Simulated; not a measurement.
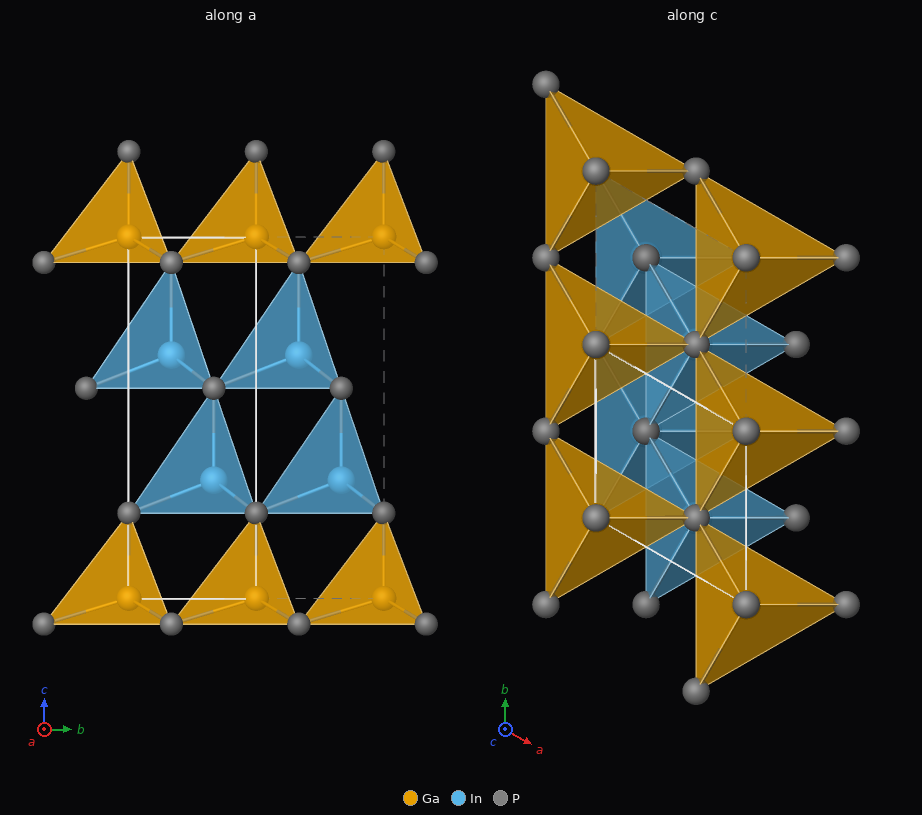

The figure gives a polyhedral picture of the atoms, viewed along the a axis and along the c axis. The solid box is one conventional unit cell, and 1×2×1 cells are shown. A few atoms beyond the faces are included.

In$_{2}$GaP$_{3}$, space group P3m1 (No. 156), a = 4.07 Å, b = 4.07 Å, c = 10.00 Å, α = 90.00°, β = 90.00°, γ = 120.00°.

Run with an electronic-structure code, DFT, PBE with spin-orbit coupling, plane waves, PAW and these settings: a basis cut at 420 eV, Brillouin-zone sampling on a 12×12×4 mesh, Fermi-Dirac smearing of 0.02 eV, no moments seeded, so the run stays non-magnetic, spinor wavefunctions.

Is it conducting or gapped at this level?

A semiconductor at this level, with a gap of 0.53 eV, direct.

State the hydrostatic pressure.

The computed pressure is 1.8 GPa (compressed: it would expand).

The structure was taken from a structure type filled with these elements by a generator (whether the compound takes this form wasn't checked). Earlier steps of the study, as a rule a relaxation of our own, may have changed the cell and positions, so they can lie some per cent off the listed ones. The program was used for an electronic-structure calculation on it.

Timing: the run behind this (6 atoms in its input) took 80 s (wall time) on 4 threads of Arm Neoverse V2, with a peak memory of 1.7 GiB. Command: `dft run input.yaml --threads 4 --pin off --max-ram 6451MiB --backend cpu --events-out ev --progress --plain --runs-dir out`. The host was shared, and the program was a development build.
